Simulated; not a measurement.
TbI3

Input

```
crystal:
  lattice:
    - [6.6444190212, 3.8361571105, 1.3386816045]
    - [-6.6444190212, 3.8361571105, 1.3386816045]
    - [0.0, -7.672314221, 1.3386816045]
  atoms:
    - { symbol: Tb, position: [0.1315455173, 0.1315455173, 0.1315455173] }
    - { symbol: I, position: [0.5300336774, 0.8322870878, 0.5300336774] }
    - { symbol: I, position: [0.5300336774, 0.5300336774, 0.8322870878] }
    - { symbol: I, position: [0.8322870878, 0.5300336774, 0.5300336774] }
basis:
  ecutwfc: 690
kpoints:
  mp_grid: { grid: [6, 6, 6] }
hamiltonian:
  xc: pbe
  pseudopotentials:
    kind: paw
    paw: { Tb: "pseudopotentials/pbe/nc/lanthanide_3plus/Tb.nc.paw" }
scf:
  occupations: { method: gaussian, width: 0.02 }
output:
  forces: true
  stress: true
  eigenvalues: true
  write_density: true
  write_potential: true
  elf: true
  volumetric_format: npy
relax:
  adjacent_minimum: "off"
  f_tol: 0.01
  max_steps: 80
  cell: { stress_tol: 0.05 }
```

Launched as:

```sh
dft run input.yaml --threads 1 --pin off --max-ram 2816MiB --backend cpu --events-out ev --progress --plain --runs-dir out
```

Below, planes, directions and counts refer to the conventional cell (a = 13.59 Å, b = 13.59 Å, c = 4.01 Å, α = 90.00°, β = 90.00°, γ = 120.00°).

The fields are those of the run's last geometry, not of the input's.

Space group R3m; a generated structure, not necessarily the stable one; computed without spin polarisation; no Hubbard U on the f states and no spin–orbit coupling.

These are results of an electronic-structure code, DFT PBE, scalar-relativistic, plane waves, PAW; 4f electrons in the core of a trivalent norm-conserving potential, not measurements.

### What can the converged valence pseudo-density and electron localisation function tell about the bonding?

Tb–I (3.07 Å): the density is about 0.26 e/Å³ at the midpoint; the ELF peaks at about 0.75 in the valence shell of I, 1.3 Å from its nucleus, and is about 0.50 at the midpoint.

### Metal or insulator at this level of theory?

It is gapped, with a Kohn–Sham gap of 2.2 eV at the computed k-points (the band edges may lie off the mesh, which would make the gap smaller).

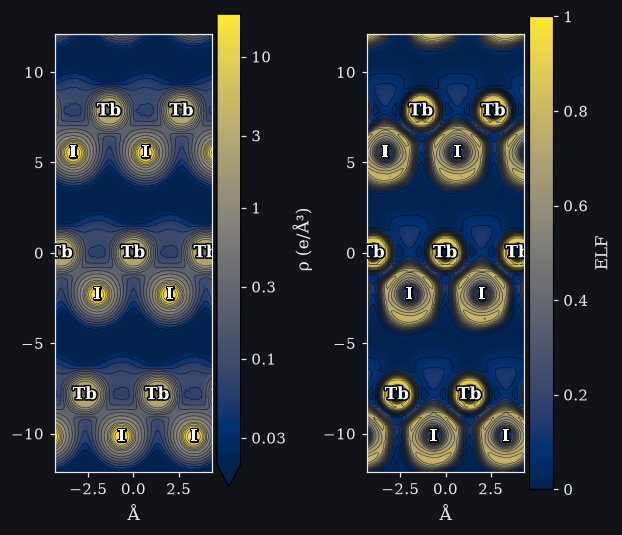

Computed valence pseudo-density and electron localisation function on the (110) plane of the conventional cell, in this order. 

The density is the valence pseudo-density of a pseudopotential calculation; it isn't the true density close to the nuclei.

Cost: a run of the PBE cell relaxation behind this (4 atoms in its input) took 5.4 min of wall time on one thread of Arm Neoverse V2, with a peak memory of 0.88 GiB. The host was shared, so the time is rough. The program was a development build.
